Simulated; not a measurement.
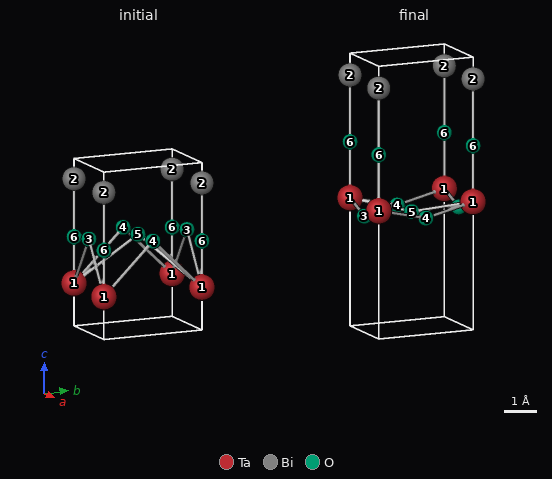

The structure of solid TaBiO4 (a generated structure, set up in P6mm) (coarse preliminary run) before (left) and after (right) a relaxation, at one scale.

Style: ball-and-stick. Shown: the cell of the calculation, slightly off an axis.

Method: DFT PBE, scalar-relativistic, plane waves, PAW.

Input
```yaml
crystal:
  lattice:
    - [4.28192737, 0.0, 0.0]
    - [-2.14096368, 3.70825788, 0.0]
    - [0.0, 0.0, 5.38513238]
  atoms:
    - { symbol: Ta, position: [0.0, 0.0, 0.25510366] }
    - { symbol: Bi, position: [0.0, 0.0, 0.87840727] }
    - { symbol: O, position: [0.5, 0.0, 0.55938742] }
    - { symbol: O, position: [0.0, 0.5, 0.55938742] }
    - { symbol: O, position: [0.5, 0.5, 0.55938742] }
    - { symbol: O, position: [0.0, 0.0, 0.53194054] }
basis:
  ecutwfc: 420
kpoints:
  mp_grid: { grid: [6, 6, 4] }
hamiltonian:
  xc: pbe
scf:
  occupations: { method: gaussian, width: 0.1 }
  lower_state_search: "off"
output:
  forces: true
  stress: true
  eigenvalues: true
relax:
  adjacent_minimum: "off"
  f_tol: 0.04
  max_steps: 70
  cell: { stress_tol: 0.4 }
```

Launched with:
```bash
dft run input.yaml --threads 1 --pin off --max-ram 2560MiB --backend cpu --events-out ev --progress --plain --runs-dir out
```

> Describe what moved and what it gained.

Ta1 moves most relative to the cell: 1.88 Å along +c. Largest moves by element: Ta 1.88 Å, O 1.26 Å, Bi 0.36 Å. The drawn cell changes as follows: a = b 4.282 → 4.119 Å (−3.8 %), c 5.385 → 8.774 Å (+62.9 %); the volume changes by +50.7 %. Among the contacts that change: Ta1–Bi2 2.029 → 4.824 Å, Ta1–O3 2.696 → 2.094 Å, Ta1–O6 1.491 → 1.802 Å, Bi2–O6 1.866 → 2.148 Å. Bonds break: Ta1–Bi2 (2.03 → 4.82 Å). Bond angles that change, for instance: Ta1–O3–Ta1 105.1° → 159.1°. The space group stays P6mm (No. 183). The energy falls by 3795 meV per atom in 25 accepted moves (32 points after the start). The largest force component goes from 22 to 0.017 eV/Å. The pressure goes from 71.52 to 0.07 GPa. The line search rejected the trial steps at points 9, 18 of the run, counted from 0. The SCF was repeated 5 times at an unchanged geometry on a basis and grid sized afresh for the cell, which shifted the energy by 124 meV per atom at most.

The PBE cell relaxation behind this (6 atoms in its input) took 3.9 min of wall time on one thread of Intel Xeon Platinum 8375C (Ice Lake), with a peak memory of 0.43 GiB. The host was shared, and the program was a development build.
